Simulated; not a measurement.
# SiC: a changed input and its effect

System: SiC (4 atoms in the cell).
Method of the first run: DFT, r2SCAN, plane waves, PAW, no spin polarisation.

The structure was built on a prototype by a generator. The geometry comes from this level: r2SCAN (a point of a series of strains). Text and figures count atoms from 1; the logs count them from 0 in places.

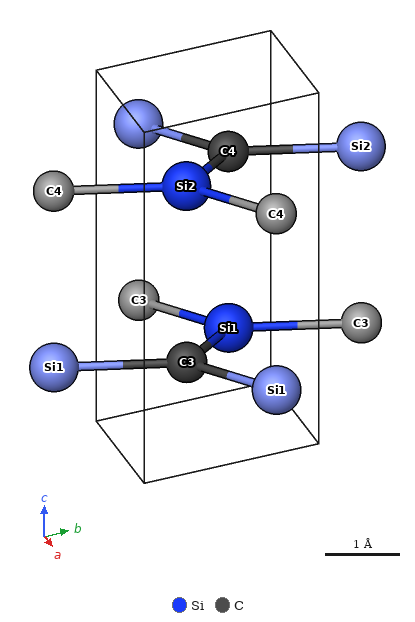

Figure 1. The structure (ball-and-stick view of the cell of the calculation, seen slightly off an axis; neighbours outside the cell are drawn fainter; atoms are numbered from 1 in the order of the input). Near neighbours in the crystal (not all of them lie inside the picture): Si has 3 C at 1.80 to 1.83 Å; C has 3 Si at 1.80 to 1.83 Å.

## The input, the first run
```yaml
crystal:
  lattice:
    - [3.137334878, 0.0825119073, 0.0]
    - [-1.4972100311, 2.6757557509, 0.0]
    - [0.0, 0.0, 4.9327210893]
  atoms:
    - { symbol: Si, position: [0.3352102423, 0.6664110358, 0.25] }
    - { symbol: Si, position: [0.6647897577, 0.3335889642, 0.75] }
    - { symbol: C, position: [0.6783318841, 0.3321982238, 0.25] }
    - { symbol: C, position: [0.3216681159, 0.6678017762, 0.75] }
kpoints:
  mp_grid: { grid: [12, 12, 6] }
  band_path:
    path:
      - [0.0, 0.0, 0.0]
      - [0.5, 0.0, 0.0]
      - [0.3333333333, 0.3333333333, 0.0]
      - [0.0, 0.0, 0.5]
      - [0.5, 0.0, 0.5]
      - [0.3333333333, 0.3333333333, 0.5]
      - [0.5, 0.5, 0.0]
    npoints: 1
hamiltonian:
  xc: r2scan
scf:
  occupations: { method: fermi_dirac, width: 0.02 }
  n_extra_bands: 5
output:
  forces: true
  stress: true
  eigenvalues: true
  write_density: true
  write_potential: true
  elf: true
  volumetric_format: npy
```

Command:
```bash
dft run input.yaml --threads 4 --pin off --max-ram 3686MiB --backend cpu --events-out ev --progress --plain --runs-dir out
```

Hardware: 4 threads of an x86-64 CPU, shared host.

## Output, shortened to warnings, some set-up lines, iterations and results (the first run)
```
Basis set: ecut = 500 eV, 1075 PW (Γ), exchange–correlation on 96×96×144 points (64 copies of the dense FFT grid, shifted against one another)
Symmetry: 4 space group operations
k-points: 296 of 864
Initial density: superposition of atomic densities (neutral atoms: chi_scale 0, normalization atom), corrected by the library's trained network
[...]
SCF iter   1: F=—  HF=-1780.564835 eV  |F-HF|=—  |Δ(HF+E_count)|=         —  Δρ=9.01e-3  dr2=3.74e-2  dr2_τ=4.12e-1  ethr=1.77e-3  ⟨swp⟩=6.0  Hψ=27155  notcnv=0
SCF iter   2: F=—  HF=-1780.639261 eV  |F-HF|=—  |Δ(HF+E_count)|=   7.44e-2  Δρ=4.83e-3  dr2=4.92e-3  dr2_τ=5.07e-4  ethr=2.34e-4  ⟨swp⟩=2.5  Hψ=9978  notcnv=0  defer=282
SCF iter   3: F=—  HF=-1780.639710 eV  |F-HF|=—  |Δ(HF+E_count)|=   4.50e-4  Δρ=1.51e-3  dr2=5.34e-4  dr2_τ=6.67e-5  ethr=3.08e-5  ⟨swp⟩=2.0  Hψ=4760  notcnv=0  defer=282
SCF iter   4: F=—  HF=-1780.639786 eV  |F-HF|=—  |Δ(HF+E_count)|=   7.56e-5  Δρ=1.41e-4  dr2=8.27e-6  dr2_τ=4.10e-7  ethr=3.34e-6  ⟨swp⟩=2.0  Hψ=5934  notcnv=0  defer=282
SCF iter   5: F=—  HF=-1780.639785 eV  |F-HF|=—  |Δ(HF+E_count)|=   8.07e-7  Δρ=4.28e-5  dr2=7.54e-7  dr2_τ=2.42e-8  ethr=5.17e-8  ⟨swp⟩=2.0  Hψ=5863  notcnv=0  defer=282
SCF iter   6: F=-1780.639785 eV  HF=-1780.639785 eV  |F-HF|=2.37e-10  |Δ(HF+E_count)|=   1.24e-7  Δρ=7.28e-6  dr2=1.88e-8  dr2_τ=1.45e-10  ethr=6.25e-10  ⟨swp⟩=13.1  Hψ=30845 …
SCF 1 converged in 6 iterations: F = -1780.639785 eV  dr2 = 1.88e-8
NSCF: frozen V_eff on 7 k-points
SCF converged after 6 iterations
Free energy (F): -1780.639785 eV
Harris-Foulkes:  -1780.639785 eV  (|F-HF|=2.37e-10)
Internal energy: -1780.639591 eV  (E = F + TS)
E sigma→0 (E₀):  -1780.639688 eV
Entropy (-TS):   -0.000194 eV (-0.048 meV/atom)
Fermi energy:    11.549547 eV
--- Per-component energies (eV) ---
  E_band       = 49.051819
  E_kinetic    = 271.551531
  E_local      = -213.692622  (includes V_loc(G=0)·N_el)
  E_nonlocal   = 100.264221
  E_hartree    = 67.209265
  E_xc         = -202.052512
  E_vxc        = -236.858691  (∫ρ·V_xc dr)
  E_paw        = -1240.310996  (= ΣΔE_a)
  E_vpaw       = -18.027179  (= ΣTr[D̂ρ^β])
  E_aug_tail   = 0.000018  (compensation charges beyond the density's cutoff)
  E_vtau       = 11.397770  (kinetic-family band-sum trace: ∫τ·v_τ [+ j·A + Jᵃ·Aᵃ] dr)
  E_ewald      = -563.406082
  E_core_change = -0.202413  (= ΣΔE_core)
  E_smearing   = -0.000194  (= −TS)
  E_closure    = 0.000000  (closes the sum)
  Σ components = -1780.639785   (vs F -1780.639785, Δ=0.00e0)
--- Forces (eV/Å), atoms counted from 1 ---
  atom   1  Si     0.00163986    -0.00086428     0.00000000
  atom   2  Si    -0.00163986     0.00086428     0.00000000
  atom   3  C     -0.00207976     0.00032359     0.00000000
  atom   4  C      0.00207976    -0.00032359     0.00000000
  max |Σ_I F_I| component: 1.08e-19 eV/Å
--- Stress (GPa, compression-positive) ---
       -0.335186     -10.121044       0.000000
      -10.121036       1.772414       0.000000
        0.000000       0.000000      -1.148839
  P = ⅓ Tr σ = 0.0961 GPa (0.961 kbar)
```

For the second run the input was changed thus:
```diff
-  xc: r2scan
+  xc: pbe
-  write_density: true
-  write_potential: true
-  elf: true
-  volumetric_format: npy
```

Predict how the results change.

The total energies belong to different methods, so their difference says nothing on which is more stable or more accurate. The pressure goes from 0.10 to 3.93 GPa. The largest force goes from 0.002 to 0.043 eV/Å. The functional changes from r2SCAN to PBE. The number of SCF iterations is the same. The default cutoff goes from 500 to 420 eV with the change. The plane waves at Γ go from 1075 to 825.

## Output, shortened to warnings, some set-up lines, iterations and results (the second run)
```
Basis set: ecut = 420 eV, 825 PW (Γ), exchange–correlation on 48×48×72 points (8 copies of the dense FFT grid, shifted against one another)
Symmetry: 4 space group operations
k-points: 296 of 864
Initial density: superposition of atomic densities (neutral atoms: chi_scale 0, normalization atom), corrected by the library's trained network
[...]
SCF iter   1: F=—  HF=-1772.434109 eV  |F-HF|=—  |Δ(HF+E_count)|=         —  Δρ=3.62e-3  dr2=5.32e-3  ethr=1.77e-3  ⟨swp⟩=6.0  Hψ=26772  notcnv=0
SCF iter   2: F=—  HF=-1772.434033 eV  |F-HF|=—  |Δ(HF+E_count)|=   7.60e-5  Δρ=2.11e-3  dr2=1.92e-3  ethr=3.32e-5  ⟨swp⟩=2.1  Hψ=7673  notcnv=0  defer=125
SCF iter   3: F=—  HF=-1772.433895 eV  |F-HF|=—  |Δ(HF+E_count)|=   1.38e-4  Δρ=1.90e-4  dr2=1.02e-5  ethr=1.20e-5  ⟨swp⟩=2.0  Hψ=6668  notcnv=0  defer=125
SCF iter   4: F=—  HF=-1772.433942 eV  |F-HF|=—  |Δ(HF+E_count)|=   4.75e-5  Δρ=4.51e-5  dr2=5.38e-7  ethr=6.39e-8  ⟨swp⟩=2.1  Hψ=5660  notcnv=0  defer=125
SCF iter   5: F=-1772.433943 eV  HF=-1772.433943 eV  |F-HF|=9.05e-9  |Δ(HF+E_count)|=   8.09e-7  Δρ=6.69e-6  dr2=1.65e-8  ethr=3.36e-9  ⟨swp⟩=2.0  Hψ=5784  notcnv=0  defer=125
SCF iter   6: F=-1772.433943 eV  HF=-1772.433943 eV  |F-HF|=3.21e-11  |Δ(HF+E_count)|=   1.38e-8  Δρ=1.13e-6  dr2=5.14e-10  ethr=1.03e-10  ⟨swp⟩=5.1  Hψ=18563  notcnv=0
SCF 1 converged in 6 iterations: F = -1772.433943 eV  dr2 = 5.14e-10
NSCF: frozen V_eff on 7 k-points
SCF converged after 6 iterations
Free energy (F): -1772.433943 eV
Harris-Foulkes:  -1772.433943 eV  (|F-HF|=3.21e-11)
Internal energy: -1772.433795 eV  (E = F + TS)
E sigma→0 (E₀):  -1772.433869 eV
Entropy (-TS):   -0.000148 eV (-0.037 meV/atom)
Fermi energy:    11.369490 eV
--- Per-component energies (eV) ---
  E_band       = 55.427297
  E_kinetic    = 271.126572
  E_local      = -215.406952  (includes V_loc(G=0)·N_el)
  E_nonlocal   = 103.404531
  E_hartree    = 66.350192
  E_xc         = -210.604003
  E_vxc        = -218.200775  (∫ρ·V_xc dr)
  E_paw        = -1223.898080  (= ΣΔE_a)
  E_vpaw       = -18.196324  (= ΣTr[D̂ρ^β])
  E_aug_tail   = 0.000028  (compensation charges beyond the density's cutoff)
  E_ewald      = -563.406082
  E_smearing   = -0.000148  (= −TS)
  E_closure    = 0.000000  (closes the sum)
  Σ components = -1772.433943   (vs F -1772.433943, Δ=0.00e0)
--- Forces (eV/Å), atoms counted from 1 ---
  atom   1  Si    -0.04278222     0.00105235     0.00000000
  atom   2  Si     0.04278222    -0.00105235     0.00000000
  atom   3  C      0.04239212    -0.00086868     0.00000000
  atom   4  C     -0.04239212     0.00086868     0.00000000
  max |Σ_I F_I| component: 0.00e0 eV/Å
--- Stress (GPa, compression-positive) ---
        4.778584      -9.308345       0.000000
       -9.308351       7.023925       0.000000
        0.000000       0.000000      -0.006028
  P = ⅓ Tr σ = 3.9322 GPa (39.322 kbar)
```

## The two runs side by side

| quantity | the first run | the second run |
| --- | --- | --- |
| outcome | converged | converged |
| free energy per atom (eV) | −445.1599 | −443.1085 |
| gap on the mesh (eV) | 0.00 | 0.00 |
| pressure (GPa) | 0.10 | 3.93 |
| largest force (eV/Å) | 0.002 | 0.043 |
| SCF iterations | 6 | 6 |
| irreducible k-points | 296 | 296 |
| plane waves at Γ | 1075 | 825 |
| wall time (shared host) | 15 s | 7.4 s |
